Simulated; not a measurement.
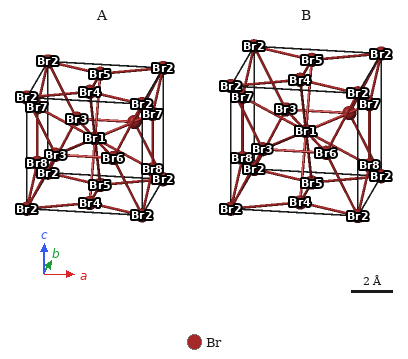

Two geometries of crystalline Br (built on the beta-tungsten (A15)_223 type) (coarse preliminary run), drawn at one scale. One is the start of a relaxation, the other its converged end. The picture is a ball-and-stick view of the cell of the calculation, seen from a free direction.

All numbers below come from an electronic-structure code, DFT PBEsol, scalar-relativistic, plane waves, PAW. Settings: plane-wave cutoff 420 eV; k-point mesh 4 × 4 × 4; occupations gaussian; smearing width 0.1 eV; no spin polarisation; cell and atoms relaxed; force threshold 0.04 eV/Å; at most 70 steps.

Question: Which one is relaxed?

Answer: Structure A is the relaxed one. Case: beta-tungsten (A15) type (Pm-3n, No. 223). The energy falls by 197 meV per atom in 3 accepted moves (4 points after the start). All forces vanish by symmetry, so only the cell relaxes. Pressure: −5.49 GPa at the start and −0.17 GPa at the end. The SCF was repeated once at an unchanged geometry on a basis and grid sized afresh for the cell, which shifted the energy by 0.9 meV per atom at most. The atoms keep their places relative to the cell (all moves are under 0.005 Å). Cell: a = b = c 6.356 → 5.765 Å (−9.3 %). Volume −25.4 %. Near-neighbour distances that change, for instance: Br1–Br3 3.553 → 3.223 Å, Br3–Br6 3.178 → 2.882 Å. The space group stays Pm-3n (No. 223).

The PBEsol cell relaxation behind this (8 atoms in its input) needed 28 s of wall time on one thread (processor not recorded). The program was a development build.
